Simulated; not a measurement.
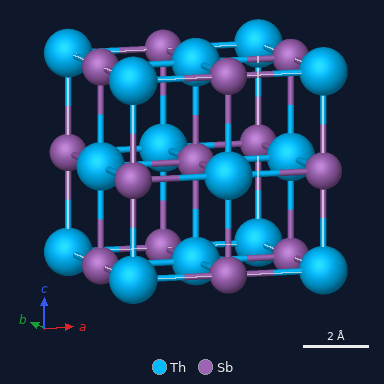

Shown here is a ball-and-stick view of the crystal, taken slightly off an axis. The edges of the conventional unit cell are marked. Cell: a = 6.26 Å, b = 6.26 Å, c = 6.26 Å, α = 90.00°, β = 90.00°, γ = 90.00°.

Shown is a generated cell, made by putting these elements into a known structure type (the compound may or may not exist in this form), as it stood before any relaxation. It went into a calculation with the program.

### Caption:

The structure is one of ThSb. It is face-centred cubic, space group Fm-3m (No. 225). The arrangement is known as rock salt (NaCl type). Content of the cell: 4 Th, 4 Sb (Z = 4). Th bonds to six Sb in an octahedral arrangement at about 3.1 Å. Each Sb is bonded to six Th in an octahedral arrangement at about 3.1 Å. The bonds build a three-dimensional framework.

Results below were computed with an electronic-structure code, DFT, PAW plane waves, PBE, spin-orbit; the settings were a kinetic-energy cutoff of 420 eV, k-points about 0.19 Å⁻¹ apart, Fermi-Dirac smearing of 0.062 eV, no moments seeded, so the run stays non-magnetic, spinor wavefunctions.

### Is it conducting or gapped at this level?

A metal: bands cross the Fermi level.

### List the Bader charges.

Th +1.55 e; Sb -1.55 e.

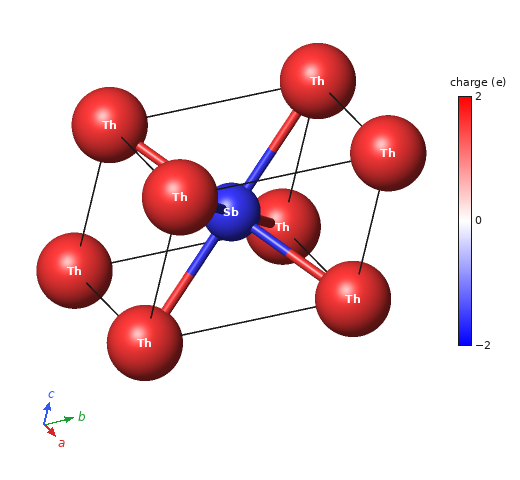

The atoms coloured by those charges. The run's cell of 2 atoms is drawn, so axes and origin can differ from the first picture.

### Is the structure relaxed at this level of theory?

No. All forces vanish to within 0.01 eV/Å. The pressure is 4.7 GPa, so the cell would expand.

Cost: the run behind this (2 atoms in its input) took 13 s of wall time on 2 threads (processor not recorded). The command was `dft run input.yaml --threads 2 --pin off --max-ram 5120MiB --backend cpu --events-out ev --progress --plain --runs-dir out`. The program was a development build.
